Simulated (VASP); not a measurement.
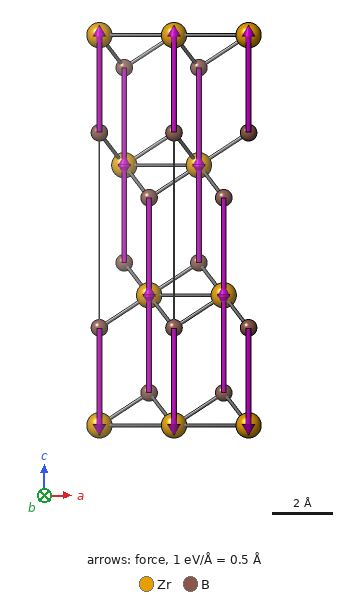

Starting geometry of crystalline ZrB$_{2}$ (a generated structure, set up in R-3m) with the computed forces as purple arrows. Style: ball-and-stick. Shown: the conventional cell (3 times the calculation's cell), repeated 2 × 1 × 1 with one cell outlined, along the b axis. Lengths and directions refer to the drawn axes.

The run lets cell and atoms move.

Computed with Kohn-Sham DFT of a periodic cell, PBE, VASP PAW PBE potentials, recommended in VASP 6.6.1.

Input
```
PREC = Accurate ; ENCUT = 600
EDIFF = 1E-6 ; ISMEAR = 0
SIGMA = 0.1 ; LREAL = F
LASPH = T ; NELM = 100
ALGO = Normal ; ISIF = 3
LWAVE = F ; LCHARG = F
GGA = PE ; IBRION = 2
NSW = 90 ; EDIFFG = -0.04
```

Run as
```bash
cat potpaw_PBE.64/Zr_sv/POTCAR potpaw_PBE.64/B/POTCAR > POTCAR
mpirun -np 1 vasp_std > vasp.out
```

### What follows when this structure is relaxed?

It isn't relaxed: the largest force vector, on B atoms, is 7.24 eV/Å. The atoms end up moving mostly along the starting forces (cosine between the two patterns 1.00). After 22 geometry steps the energy has fallen by 3136 meV per atom. The largest force component goes from 7.2 to 0.025 eV/Å. Pressure: 102.54 GPa at the start and −0.02 GPa at the end. The largest moves relative to the cell, 0.82 Å, are those of B atoms. Zr stays in place. The drawn cell changes as follows: a = b 2.886 → 3.124 Å (+8.2 %), c 13.073 → 12.751 Å (−2.5 %); the volume changes by +14.3 %. Some distances before and after: B–Zr 3.268 → 2.371 Å, B–B 2.743 → 1.869 Å, B–Zr 1.991 → 2.605 Å, Zr–Zr 2.886 → 3.124 Å. New bonds form: B–B (2.74 → 1.87 Å), B–Zr (3.27 → 2.37 Å). Among the angles between lasting bonds that change: Zr–B–Zr 92.9° → 73.7°. The space group stays R-3m (No. 166). The volume changes by over a tenth within one run on a fixed set of plane waves, so the end point should be relaxed again from the new cell.

The PBE cell relaxation behind this (3 atoms in its input) took 32 min of wall time on one MPI rank of Intel Xeon Platinum 8375C (Ice Lake). The host was shared, so the time is rough.
